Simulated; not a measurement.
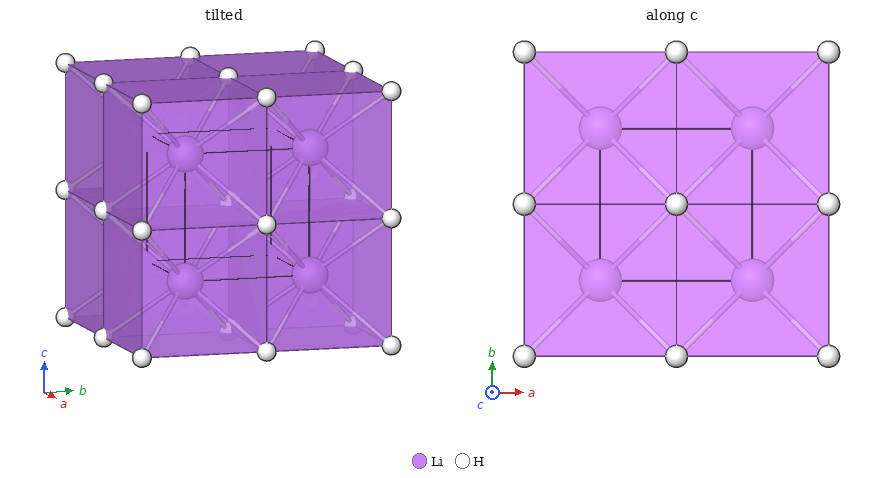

Figure: polyhedral view slightly off an axis and along the c axis. The frame is the unit cell; atoms at its boundary are shown with their periodic copies. A few atoms beyond the faces are included.

LiH, a = 2.502 Å, b = 2.502 Å, c = 2.472 Å, α = 90.00°, β = 90.00°, γ = 90.00°. Strictly the space group is P4/mmm (No. 123, within 0.01 Å). It is a distorted form of a primitive cubic structure, space group Pm-3m (No. 221) within 0.25 Å: caesium chloride (CsCl, B2) type. The structure comes from a structure type filled with these elements by a generator (whether the compound takes this form wasn't checked). The cell was then strained or its atoms displaced on purpose. It went into a calculation with the program.

This one geometry was computed with an electronic-structure code (DFT, plane waves, PAW) at three levels of theory: HSE06, r2SCAN and PBE. It was relaxed with r2SCAN and then strained.

How does the band gap change with the level of theory?

Answer. PBE: a gap of 0.66 eV, indirect; r2SCAN: a gap of 1.07 eV, indirect; HSE06: a gap of 1.36 eV, indirect.

Collect the results in a table.

Answer.
| level | cutoff (eV) | k-mesh of the run's cell | gap (eV) | pressure (GPa) |
| --- | --- | --- | --- | --- |
| HSE06 | 420 | 8×8×8 | 1.36 | 0.1 |
| r2SCAN | 500 | 10×10×10 | 1.07 | 0.4 |
| PBE | 420 | 10×10×10 | 0.66 | 0.7 |

Gaps are taken on the k-mesh, the band path or extra points of each run.

Wall-clock times with 2 atoms in the input: PBE single point, 1.2 s; r2SCAN single point, 2 s; HSE06 single point, 25 s. They ran on 4 threads (processor not recorded). Launch command: `dft run input.yaml --threads 4 --pin off --max-ram 3686MiB --backend cpu --events-out ev --progress --plain --runs-dir out`. This isn't a like-for-like benchmark. The program was a development build.
